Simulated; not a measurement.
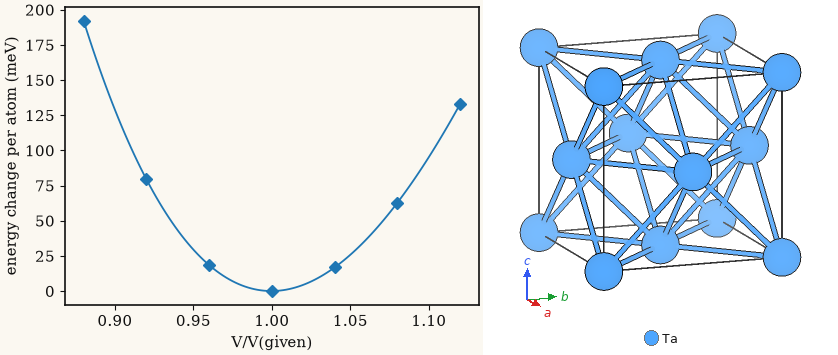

The plot gives the computed energy change per atom against V/V(given) for Ta, space group Fm-3m (No. 225). The conventional cell is drawn beside the plot.

Structure:
```cif
data_structure
_symmetry_space_group_name_H-M 'P 1'
_symmetry_Int_Tables_number 1
_cell_length_a 2.9986
_cell_length_b 2.9986
_cell_length_c 2.9986
_cell_angle_alpha 60.000
_cell_angle_beta 60.000
_cell_angle_gamma 60.000
_cell_volume 19.06
loop_
_atom_site_label
_atom_site_type_symbol
_atom_site_fract_x
_atom_site_fract_y
_atom_site_fract_z
_atom_site_occupancy
Ta1 Ta 0.00000 0.00000 0.00000 1
```

Calculation: plane-wave DFT, scalar-relativistic PAW made under PBE with cores redone for the functional, no dispersion; the given relaxed cell is scaled uniformly, energy at zero smearing counts from the unscaled cell, pressure at the given Fermi-Dirac smearing is positive in compression. Level: revPBE, no spin polarisation.

wave cutoff 420 eV; smearing width 0.1 eV; k mesh 14×14×14.

V(given) is 19.06 Å³/atom.

This calculation gives: equilibrium volume 19.06 Å³/atom and bulk modulus 185 GPa.

Now the level changes from revPBE to BLYP, each curve being scaled from that level's own relaxed cell. Predict the effect.

The equilibrium volume rises from 19.06 to 19.39 Å³/atom (+1.7 %) and the bulk modulus falls from 185 to 177 GPa (−4.3 %).

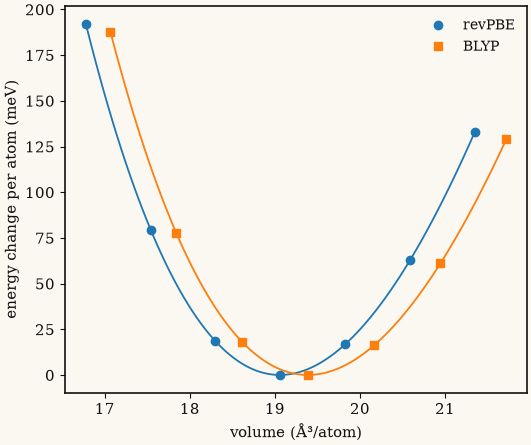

The two results together.

V0 and the bulk modulus come from third-order Birch–Murnaghan fits.

Wall time of the runs: revPBE equation of state (7 runs), 0.73 to 1.3 s each on 2 threads of Arm Neoverse V2; BLYP equation of state (7 runs), 0.97 to 1.6 s each on 2 threads of Intel Xeon Platinum 8259CL (Skylake/Cascade Lake). The times give a sense of scale, and aren't a controlled comparison. The hosts were shared, so the times are rough. The program was a development build.
